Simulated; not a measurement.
## Run report: ZrO2, single-point calculation

- system: ZrO2 (Fm-3m, 3 atoms in the cell)
- method: DFT, r2SCAN, plane waves, PAW, no spin polarisation

The structure was built on a prototype by a generator; it need not be a known phase. Some settings of this run were made unusual or wrong on purpose.

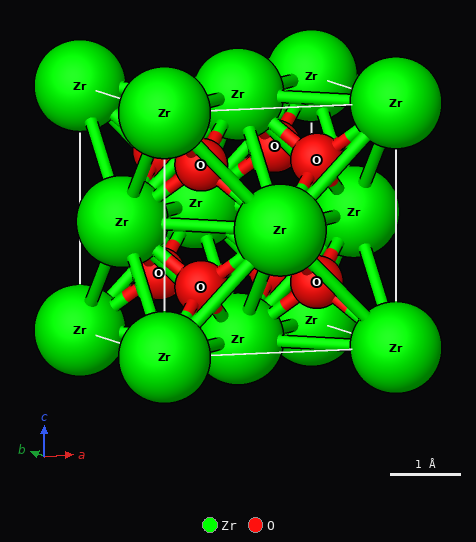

Fig. 1: The structure as given in the input (ball-and-stick view of the cell 4 times as large as that of the calculation, set on its symmetry axes, seen slightly off an axis). An atom can appear more than once, as a periodic image. Near neighbours in the periodic cell (some may lie outside the picture): Zr has 8 O at 1.54 Å and 12 Zr at 2.52 Å; O has 4 Zr at 1.54 Å.

The input
```yaml
crystal:
  lattice:
    - [0.0, 1.78125028, 1.78125028]
    - [1.78125028, 0.0, 1.78125028]
    - [1.78125028, 1.78125028, 0.0]
  atoms:
    - { symbol: Zr, position: [0.0, 0.0, 0.0] }
    - { symbol: O, position: [0.25, 0.25, 0.25] }
    - { symbol: O, position: [0.75, 0.75, 0.75] }
basis:
  ecutwfc: 500
  ecutrho_ratio: 4
kpoints:
  mp_grid: { grid: [8, 8, 8] }
hamiltonian:
  xc: r2scan
scf:
  occupations: { method: gaussian, width: 0.05 }
  max_iter: 60
output:
  forces: true
  stress: true
```

Run on 4 threads of Arm Neoverse V2, 24 GiB of memory available, shared host.

Launched with:
```bash
dft run input.yaml --threads 4 --pin off --max-ram 7168MiB --backend cpu --events-out ev --progress --plain --runs-dir out
```

Log
```
Engine: dft, aarch64-unknown-linux-gnu
Pseudopotentials: kind: paw
Pseudopotential: Zr, paw, valence charge 12, recommended cutoff 500 eV (meta_gga), Zr.paw
Pseudopotential: O, paw, valence charge 6, recommended cutoff 500 eV (meta_gga), O.paw
Functional definition: r2SCAN
  parameter k0 = 0.174
  parameter k1 = 0.065
  parameter a1 = 4.9479
  exchange = r2scan_x(k0 = k0, k1 = k1, a1 = a1)
  correlation = r2scan_c
Crystal: 3 atoms, lattice volume = 11.303 Å³
Basis set: ecut = 500 eV, 283 PW (Γ), exchange–correlation on 80×80×80 points (64 copies of the dense FFT grid, shifted against one another)
Bands: 16, of which v1, the nominal top of the filled ones, is band 12 counted from 1 (11 counted from 0)
Symmetry: 48 space group operations
Space group: Fm-3m (ITA 225), of the structure as read, at distance tolerance 2.2e-5 Å
k-points: 29 of 512
Non-local potential: Zr, projectors of the file, l = 0: 3, l = 1: 2, l = 2: 2, l = 3: 2
Non-local potential: O, projectors of the file, l = 0: 2, l = 1: 2, l = 2: 1
PAW form: soft (Blöchl's): semilocal exchange-correlation on the pseudo side does not see the compensation charge
PAW frozen core: Zr, regenerated for the run's functional (the file was generated under x = pbe(κ = 0.804, μ = 0.2195149727645171), c = pbe(β = 0.06672455060314922))
PAW frozen core: O, regenerated for the run's functional (the file was generated under x = pbe(κ = 0.804, μ = 0.2195149727645171), c = pbe(β = 0.06672455060314922))
PAW one-centre angular grid: Zr, 590 points (default); XC on 160 Gauss nodes
PAW one-centre angular grid: O, 302 points (default); XC on 160 Gauss nodes
Initial density: superposition of atomic densities (neutral atoms: chi_scale 0, normalization atom), corrected by the library's trained network
Initial wavefunctions: pseudopotential atomic-orbital guess
Functional: x = r2scan, c = r2scan; τ floored in thin density (d = 2e-4 eV/Å³)
SCF iter   1: F=—  HF=-5274.949613 eV  |F-HF|=—  |Δ(HF+E_count)|=         —  Δρ=2.39e-1  dr2=2.91e0  dr2_τ=6.45e0  ethr=1.77e-3  ⟨swp⟩=7.3  Hψ=3068  notcnv=0
preconditioner: auto → none  [insulator: Δε(μ)=1.418 eV  Ē_g=29.569 eV  σ=0.050 eV  W_gap=1.00  n_scr=8 (ndim 8)  ℏωp=51.8 eV  f_vac=0.000  D(μ)=0.00/eV (n_scr^D=0)  ε∞_Penn≈4.1]
SCF iter   2: F=—  HF=-5275.011105 eV  |F-HF|=—  |Δ(HF+E_count)|=   6.15e-2  Δρ=1.10e-1  dr2=4.72e-1  dr2_τ=1.12e-1  ethr=1.77e-3  ⟨swp⟩=3.0  Hψ=1276  notcnv=0
SCF iter   3: F=—  HF=-5275.230446 eV  |F-HF|=—  |Δ(HF+E_count)|=   2.19e-1  Δρ=1.52e-2  dr2=7.94e-3  dr2_τ=3.81e-3  ethr=1.77e-3  ⟨swp⟩=2.9  Hψ=841  notcnv=0
SCF iter   4: F=—  HF=-5275.239324 eV  |F-HF|=—  |Δ(HF+E_count)|=   8.88e-3  Δρ=2.17e-3  dr2=1.83e-4  dr2_τ=4.80e-5  ethr=3.31e-5  ⟨swp⟩=2.8  Hψ=959  notcnv=0
SCF iter   5: F=—  HF=-5275.239333 eV  |F-HF|=—  |Δ(HF+E_count)|=   9.40e-6  Δρ=6.32e-4  dr2=2.11e-5  dr2_τ=5.88e-6  ethr=7.62e-7  ⟨swp⟩=2.4  Hψ=816  notcnv=0
SCF iter   6: F=—  HF=-5275.239329 eV  |F-HF|=—  |Δ(HF+E_count)|=   4.40e-6  Δρ=1.39e-4  dr2=9.74e-7  dr2_τ=4.86e-7  ethr=8.78e-8  ⟨swp⟩=2.1  Hψ=775  notcnv=0
SCF iter   7: F=-5275.239329 eV  HF=-5275.239329 eV  |F-HF|=1.02e-8  |Δ(HF+E_count)|=   1.69e-7  Δρ=2.56e-5  dr2=3.01e-8  dr2_τ=7.53e-9  ethr=4.17e-10  ⟨swp⟩=6.1  Hψ=2060  notcnv=0
SCF 1 converged in 7 iterations: F = -5275.239329 eV  dr2 = 3.01e-8
  greatest PAW one-centre occupation: 1.022 electrons in one spin orbital (limit 2), on the Zr atom at site 0 (counted from 0), in its partial waves of l = 1
```

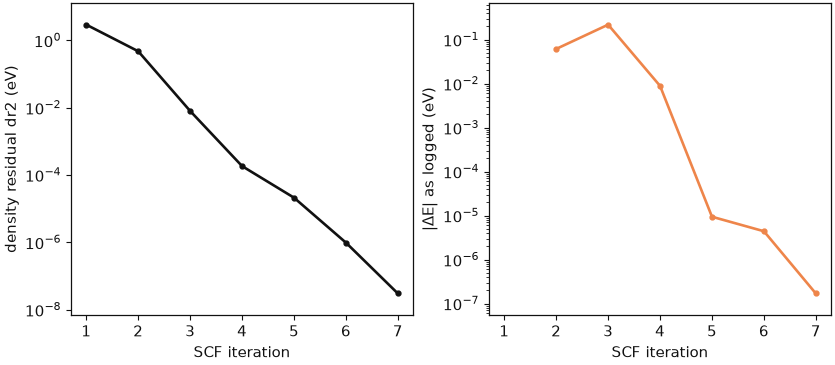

Fig. 2: Convergence of the self-consistent field: density residual dr2 and size of the energy change against the SCF iteration. The residual falls at every step.

```
SCF converged after 7 iterations
Free energy (F): -5275.239329 eV
Harris-Foulkes:  -5275.239329 eV  (|F-HF|=1.02e-8)
Internal energy: -5275.239329 eV  (E = F + TS)
E sigma→0 (E₀):  -5275.239329 eV
Fermi energy:    44.633287 eV
--- Per-component energies (eV) ---
  E_band       = 558.089676
  E_kinetic    = 907.513982
  E_local      = -262.304579  (includes V_loc(G=0)·N_el)
  E_nonlocal   = 180.761312
  E_hartree    = 181.366687
  E_xc         = -347.169071
  E_vxc        = -489.094054  (∫ρ·V_xc dr)
  E_paw        = -3308.386212  (= ΣΔE_a)
  E_vpaw       = -171.078047  (= ΣTr[D̂ρ^β])
  E_aug_tail   = 0.002287  (compensation charges beyond the density's cutoff)
  E_vtau       = 29.551019  (kinetic-family band-sum trace: ∫τ·v_τ [+ j·A + Jᵃ·Aᵃ] dr)
  E_ewald      = -2626.795112
  E_core_change = -0.228623  (= ΣΔE_core)
  E_smearing   = -0.000000  (= −TS)
  E_closure    = 0.000000  (closes the sum)
  Σ components = -5275.239329   (vs F -5275.239329, Δ=0.00e0)
--- Forces (eV/Å), atoms counted from 1 ---
  atom   1  Zr    -0.00000000     0.00000000    -0.00000000
  atom   2  O      0.00000000     0.00000000    -0.00000000
  atom   3  O      0.00000000     0.00000000    -0.00000000
  max |Σ_I F_I| component: 4.63e-17 eV/Å
--- Stress (GPa, compression-positive) ---
     2220.600165       0.000000       0.000000
        0.000000    2220.600165       0.000000
       -0.000000       0.000000    2220.600165
  P = ⅓ Tr σ = 2220.6002 GPa (22206.002 kbar)
```

What the run reported

| quantity | value |
| --- | --- |
| outcome | converged |
| space group (tolerance 0.01 Å) | Fm-3m (225) |
| electrons treated | 24 |
| free energy | −5275.2393 eV |
| Fermi energy | 44.633 eV |
| pressure | 2220.60 GPa |
| largest force (length of the vector) | under 0.001 eV/Å |
| peak memory | 0.3 GiB |

What went wrong

This input holds a deliberate fault: a lattice far too small (`crystal.lattice`). The atoms are squeezed together and the pressure is enormous. The program still converged; that alone doesn't make its numbers results for the intended system.

Cost: the run behind this (3 atoms in its input) took 0.48 s of wall time on 4 threads of Arm Neoverse V2. The machine was shared, so the time is rough. The program was a development build.
